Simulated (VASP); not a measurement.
## Run report: Ti2AlC, density-of-states run (part 2 of 2)

The same run, continued: Ti2AlC (8 atoms in the cell); Kohn-Sham DFT of a periodic cell, r2SCAN, VASP PAW PBE potentials, recommended, no spin polarisation (VASP 6.6.1); cutoff 520 eV, 16×16×4 k-mesh, tetrahedron occupations. The structure was built on a prototype by a generator; it need not be a known phase.

Geometry of the input (Å; fractional positions):
```
3.0587  -0.0000  -0.0000
-1.5294  2.6489  0.0000
0.0000  -0.0000  13.6997
Ti 0.3333  0.6667  0.0838
Ti 0.6667  0.3333  0.9162
Ti 0.6667  0.3333  0.5838
Ti 0.3333  0.6667  0.4162
Al 0.3333  0.6667  0.7500
Al 0.6667  0.3333  0.2500
C  0.0000  0.0000  1.0000
C  0.0000  0.0000  0.5000
```

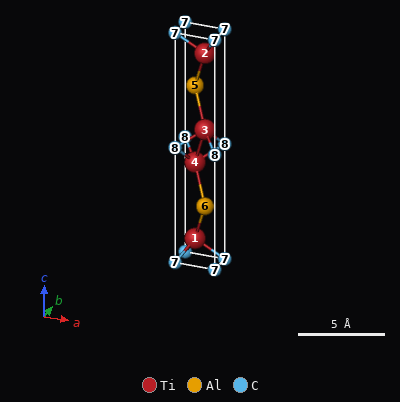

Figure 1. The input geometry (ball-and-stick view of the cell of the calculation, seen slightly off an axis; atoms are numbered from 1 in the order of the input).

### Parts of OUTCAR, continued
```
 k-point     1 :       0.0000    0.0000    0.0000
  band No.  band energies     occupation
      1     -50.8691      2.00000
      2     -50.8691      2.00000
      3     -50.7961      2.00000
      4     -50.7960      2.00000
      5     -26.3557      2.00000
      6     -26.3531      2.00000
      7     -25.9603      2.00000
      8     -25.9575      2.00000
      9     -25.8624      2.00000
     10     -25.8624      2.00000
     11     -25.8624      2.00000
     12     -25.8623      2.00000
     13     -25.8140      2.00000
     14     -25.8140      2.00000
     15     -25.8140      2.00000
     16     -25.8139      2.00000
     17      -3.9616      2.00000
     18      -3.8874      2.00000
     19      -0.3476      2.00000
     20       0.1339      2.00000
     21       2.3914      2.00000
     22       3.4336      2.00000
     23       5.5032      2.00000
     24       5.6041      2.00000
     25       5.6041      2.00000
     26       5.6076      2.00000
     27       5.6076      2.00000
     28       6.5982      2.00000
     29       8.5427      0.00000
     30       8.9185      0.00000
     31       9.1607      0.00000
     32       9.1607      0.00000
     33       9.1809      0.00000
     34       9.1809      0.00000
     35       9.9581      0.00000
     36       9.9581      0.00000
     37      10.0065      0.00000
     38      10.0065      0.00000
     39      10.9231      0.00000
     40      10.9253      0.00000
     41      10.9852      0.00000

 k-point     2 :       0.0625    0.0000    0.0000
  band No.  band energies     occupation
      1     -50.8666      2.00000
      2     -50.8666      2.00000
      3     -50.7948      2.00000
      4     -50.7948      2.00000
      5     -26.3515      2.00000
      6     -26.3489      2.00000
      7     -25.9651      2.00000
      8     -25.9624      2.00000
      9     -25.8737      2.00000
     10     -25.8736      2.00000
     11     -25.8678      2.00000
     12     -25.8678      2.00000
     13     -25.8263      2.00000
     14     -25.8262      2.00000
     15     -25.8151      2.00000
     16     -25.8151      2.00000
     17      -3.9059      2.00000
     18      -3.8356      2.00000
     19      -0.2616      2.00000
     20       0.1982      2.00000
     21       2.4848      2.00000
     22       3.5086      2.00000
     23       5.1608      2.00000
     24       5.4945      2.00000
     25       5.6146      2.00000
     26       5.6181      2.00000
     27       5.8973      2.00000
     28       6.5993      2.00000
     29       8.5410      0.00000
     30       8.9379      0.00000
     31       9.0367      0.00000
     32       9.0633      0.00000
     33       9.2139      0.00000
     34       9.2366      0.00000
     35       9.7952      0.00000
     36       9.9302      0.00000
     37       9.9448      0.00000
     38       9.9827      0.00000
     39      10.9388      0.00000
     40      10.9542      0.00000
     41      11.0141      0.00000

 k-point     3 :       0.1250    0.0000    0.0000
  band No.  band energies     occupation
      1     -50.8594      2.00000
      2     -50.8594      2.00000
      3     -50.7912      2.00000
      4     -50.7912      2.00000
      5     -26.3395      2.00000
      6     -26.3372      2.00000
      7     -25.9849      2.00000
      8     -25.9827      2.00000
      9     -25.9001      2.00000
     10     -25.8996      2.00000
     11     -25.8825      2.00000
     12     -25.8824      2.00000
     13     -25.8604      2.00000
     14     -25.8602      2.00000
     15     -25.8190      2.00000
     16     -25.8190      2.00000
     17      -3.7470      2.00000
     18      -3.6875      2.00000
     19      -0.0058      2.00000
     20       0.3916      2.00000
     21       2.7551      2.00000
     22       3.7231      2.00000
     23       4.7476      2.00000
     24       5.2075      2.00000
     25       5.6381      2.00000
     26       5.6415      2.00000
     27       6.1425      2.00000
     28       6.6298      2.00000
     29       8.5039      0.00000
     30       8.6951      0.00000
     31       8.7050      0.00000
     32       9.0362      0.00000
     33       9.3532      0.00000
     34       9.3869      0.00000
     35       9.4427      0.00000
     36       9.8453      0.00000
     37       9.9121      0.00000
     38       9.9699      0.00000
     39      10.9703      0.00000
     40      11.0103      0.00000
     41      11.0946      0.00000

 k-point     4 :       0.1875   -0.0000    0.0000
  band No.  band energies     occupation
      1     -50.8484      2.00000
      2     -50.8483      2.00000
      3     -50.7861      2.00000
      4     -50.7861      2.00000
      5     -26.3226      2.00000
      6     -26.3205      2.00000
      7     -26.0313      2.00000
      8     -26.0298      2.00000
      9     -25.9266      2.00000
     10     -25.9256      2.00000
     11     -25.9061      2.00000
     12     -25.9056      2.00000
     13     -25.9030      2.00000
     14     -25.9030      2.00000
     15     -25.8263      2.00000
     16     -25.8262      2.00000
     17      -3.5088      2.00000
     18      -3.4650      2.00000
     19       0.4120      2.00000
     20       0.7175      2.00000
     21       3.1638      2.00000
     22       4.0433      2.00000
     23       4.3501      2.00000
     24       4.8334      2.00000
     25       5.6553      2.00000
     26       5.6590      2.00000
     27       6.2636      2.00000
     28       6.7300      2.00000
     29       8.1569      0.74933
     30       8.2359      0.32950
     31       8.5072      0.00000
     32       9.0321      0.00000
     33       9.1823      0.00000
     34       9.5171      0.00000
     35       9.5789      0.00000
     36       9.7723      0.00000
     37      10.0360      0.00000
     38      10.0868      0.00000
     39      11.0004      0.00000
     40      11.0443      0.00000
     41      11.1427      0.00000

 k-point     5 :       0.2500    0.0000    0.0000
  band No.  band energies     occupation
      1     -50.8350      2.00000
      2     -50.8349      2.00000
      3     -50.7805      2.00000
      4     -50.7804      2.00000
      5     -26.3052      2.00000
      6     -26.3035      2.00000
      7     -26.0984      2.00000
      8     -26.0974      2.00000
      9     -25.9696      2.00000
     10     -25.9689      2.00000
     11     -25.9317      2.00000
     12     -25.9304      2.00000
     13     -25.9259      2.00000
     14     -25.9258      2.00000
     15     -25.8360      2.00000
     16     -25.8359      2.00000
     17      -3.2287      2.00000
     18      -3.2014      2.00000
     19       0.9707      2.00000
     20       1.1874      2.00000
     21       3.5507      2.00000
     22       4.1112      2.00000
     23       4.3927      2.00000
     24       4.4774      2.00000
     25       5.6485      2.00000
     26       5.6535      2.00000
     27       6.3166      2.00000
     28       6.8581      2.00000
     29       7.6756      2.04754
     30       7.7932      2.09493
     31       8.3216     -0.02710
     32       8.5660     -0.08446
     33       9.4048      0.00000
     34       9.6884      0.00000
     35       9.7470      0.00000
     36       9.7844      0.00000
     37      10.3442      0.00000
     38      10.3842      0.00000
     39      10.9932      0.00000
     40      11.0459      0.00000
     41      11.1684      0.00000

 [... the levels of 18 k-points are left out ...]

 k-point    24 :       0.2500    0.1875    0.0000
  band No.  band energies     occupation
      1     -50.8053      2.00000
      2     -50.8053      2.00000
      3     -50.7716      2.00000
      4     -50.7715      2.00000
      5     -26.2807      2.00000
      6     -26.2798      2.00000
      7     -26.1805      2.00000
      8     -26.1796      2.00000
      9     -26.0892      2.00000
     10     -26.0884      2.00000
     11     -25.9723      2.00000
     12     -25.9716      2.00000
     13     -25.9441      2.00000
     14     -25.9435      2.00000
     15     -25.9022      2.00000
     16     -25.9018      2.00000
     17      -2.6770      2.00000
     18      -2.6719      2.00000
     19       2.5045      2.00000
     20       2.6323      2.00000
     21       3.6375      2.00000
     22       4.1211      2.00000
     23       4.7084      2.00000
     24       4.9502      2.00000
     25       4.9885      2.00000
     26       5.3460      2.00000
     27       6.8113      2.00000
     28       6.9595      2.00000
     29       7.1291      2.00000
     30       7.6400      2.00000
     31       7.9152      2.03904
     32       8.1012      1.60408
     33       8.6330      0.00000
     34       8.8469      0.00000
     35       9.9508      0.00000
     36      10.2094      0.00000
     37      10.3659      0.00000
     38      10.9042      0.00000
     39      11.0853      0.00000
     40      11.2616      0.00000
     41      11.5524      0.00000

 [... further k-points ...]

------------------------ aborting loop because EDIFF is reached ----------------------------------------

  FORCE on cell =-STRESS in cart. coord.  units (eV):
  Direction    XX          YY          ZZ          XY          YZ          ZX
  --------------------------------------------------------------------------------------
  -------------------------------------------------------------------------------------
  Total       -0.0561840     -0.0561840      0.0922991      0.0000000     -0.0000000      0.0000000
  in kB       -0.8109559     -0.8109559      1.3322391      0.0000000     -0.0000000      0.0000000
  external PRESSURE =      -0.0965576 kB  Pullay stress =       0.0000000 kB

 VOLUME and BASIS-vectors are now :
 -----------------------------------------------------------------------------
  energy-cutoff  :      520.00
  volume of cell :      111.00
      direct lattice vectors                 reciprocal lattice vectors
     3.058731994  0.000000000  0.000000000     0.326932860  0.188754775  0.000000000
    -1.529365997  2.648939610  0.000000000     0.000000000  0.377509550  0.000000000
     0.000000000  0.000000000 13.699744401     0.000000000  0.000000000  0.072994063

 POSITION                                       TOTAL-FORCE (eV/Angst)
 -----------------------------------------------------------------------------------
     -0.00000      1.76596      1.14841        -0.000000      0.000000     -0.008236
      1.52937      0.88298     12.55133         0.000000     -0.000000      0.008236
      1.52937      0.88298      7.99829        -0.000000      0.000000     -0.008236
     -0.00000      1.76596      5.70146         0.000000      0.000000      0.008236
     -0.00000      1.76596     10.27481         0.000000     -0.000000      0.000000
      1.52937      0.88298      3.42494        -0.000000      0.000000      0.000000
      0.00000      0.00000      0.00000        -0.000000      0.000000      0.000000
      0.00000      0.00000      6.84987        -0.000000      0.000000      0.000000
 -----------------------------------------------------------------------------------
    total drift:                                0.000000     -0.000000      0.000000

  FREE ENERGIE OF THE ION-ELECTRON SYSTEM (eV)
  ---------------------------------------------------
  free  energy   TOTEN  =       -91.5179614547 eV

  energy  without entropy=      -91.5179614547  energy(sigma->0) =      -91.51796145

 total charge

# of ion       s       p       d       tot
------------------------------------------
    1        2.199   6.215   1.902  10.317
    2        2.199   6.215   1.902  10.317
    3        2.199   6.215   1.902  10.317
    4        2.199   6.215   1.902  10.317
    5        0.430   0.376   0.000   0.806
    6        0.430   0.376   0.000   0.806
    7        0.912   1.561   0.000   2.473
    8        0.912   1.561   0.000   2.473
--------------------------------------------------
tot         11.479  28.736   7.610  47.825
```

### CONTCAR
```
Ti2AlC
   1.00000000000000
     3.0587319935999999    0.0000000000000000    0.0000000000000000
    -1.5293659968000000    2.6489396098000002    0.0000000000000000
     0.0000000000000000    0.0000000000000000   13.6997444010000002
  Ti              Al              C
     4     2     2
Direct
     0.3333333332999970    0.6666666667000030    0.0838273280716919
     0.6666666667000030    0.3333333332999970    0.9161726719283081
     0.6666666667000030    0.3333333332999970    0.5838273280716919
     0.3333333332999970    0.6666666667000030    0.4161726719283081
     0.3333333332999970    0.6666666667000030    0.7500000000000000
     0.6666666667000030    0.3333333332999970    0.2500000000000000
     0.0000000000000000    0.0000000000000000    0.0000000000000000
     0.0000000000000000    0.0000000000000000    0.5000000000000000

  0.00000000E+00  0.00000000E+00  0.00000000E+00
  0.00000000E+00  0.00000000E+00  0.00000000E+00
  0.00000000E+00  0.00000000E+00  0.00000000E+00
  0.00000000E+00  0.00000000E+00  0.00000000E+00
  0.00000000E+00  0.00000000E+00  0.00000000E+00
  0.00000000E+00  0.00000000E+00  0.00000000E+00
  0.00000000E+00  0.00000000E+00  0.00000000E+00
  0.00000000E+00  0.00000000E+00  0.00000000E+00
```

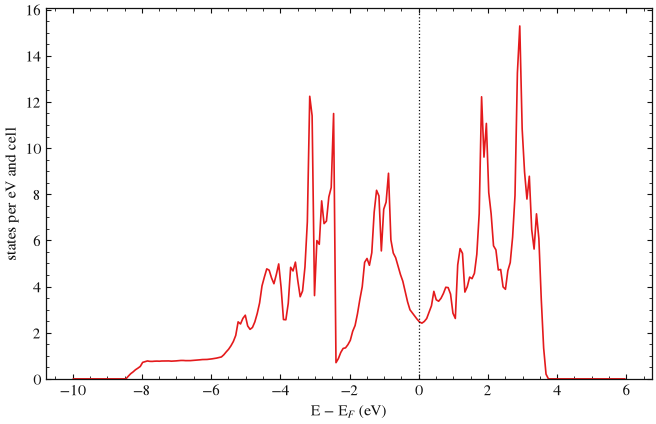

Figure 2. Density of states from the levels on the mesh of the run, whose fine structure reflects that mesh, with energies from the Fermi level of the run. At the top of the window the curve may fall because the computed bands end.

### Results in brief

- outcome: converged
- space group (tolerance 0.01 Å): P6₃/mmc (194)
- electrons treated: 62
- free energy: −91.5180 eV
- Fermi energy of the self-consistent step: 8.109 eV
- gap on the k-point mesh: none (metallic)
- pressure: −0.01 GPa
- largest force (length of the vector): 0.008 eV/Å
- hardware: 8 threads of Intel Xeon (Granite Rapids), 160 GiB of memory available, shared host
- wall time: 3.1 min (CPU time 25 min)
- peak memory: 0.52 GiB
